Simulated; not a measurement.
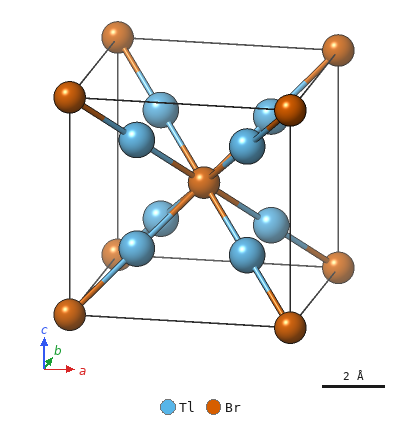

The image is a ball-and-stick drawing of a crystal, viewed slightly off an axis. The conventional unit cell is outlined; an atom on or near a face, edge or corner is repeated at each equivalent position. Cell: a = 7.39 Å, b = 7.39 Å, c = 7.39 Å, α = 90.00°, β = 90.00°, γ = 90.00°.

The model was built from a random cell made by a generator, so it need not be a real form of the compound. Earlier steps of the study may have refined or changed the cell and positions. A calculation with the program used it as input.

> What structure is drawn here?

The structure is one of Tl4Br. Its lattice is body-centred cubic, its space group Im-3m (No. 229). Cell content: 8 Tl, 2 Br, that is 2 formula units. Tl is linked to two Br in a linear arrangement at about 3.2 Å. Br is coordinated by eight Tl in a cubic arrangement at about 3.2 Å. The bonds build a three-dimensional framework.

Level of theory: DFT PBE, scalar-relativistic, plane waves, PAW. Settings were a plane-wave cutoff of 420 eV, k-points about 0.15 Å⁻¹ apart, Gaussian smearing of 0.1 eV, no spin polarisation.

> What is the band gap, if any?

No gap: in this calculation bands cross the Fermi level.

> State the Bader charges by element.

Tl +0.16 e; Br -0.62 e.

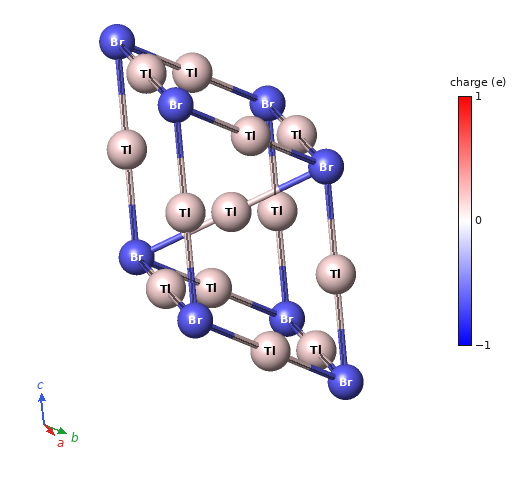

The atoms coloured by those charges. The run's cell of 5 atoms is drawn, so axes and origin can differ from the first picture.

> Is the structure relaxed at this level of theory?

Yes. All forces vanish to within 0.01 eV/Å. The pressure is 0.0 GPa, close to zero.

The PBE single point behind this (5 atoms in its input) took 79 s of wall time on one thread of Intel Xeon Platinum 8259CL (Skylake/Cascade Lake), with a peak memory of 0.73 GiB. The command was `dft run input.yaml --threads 1 --pin off --max-ram 2048MiB --backend cpu --events-out ev --progress --plain --runs-dir out`. The host was shared with other jobs. The program was a development build.
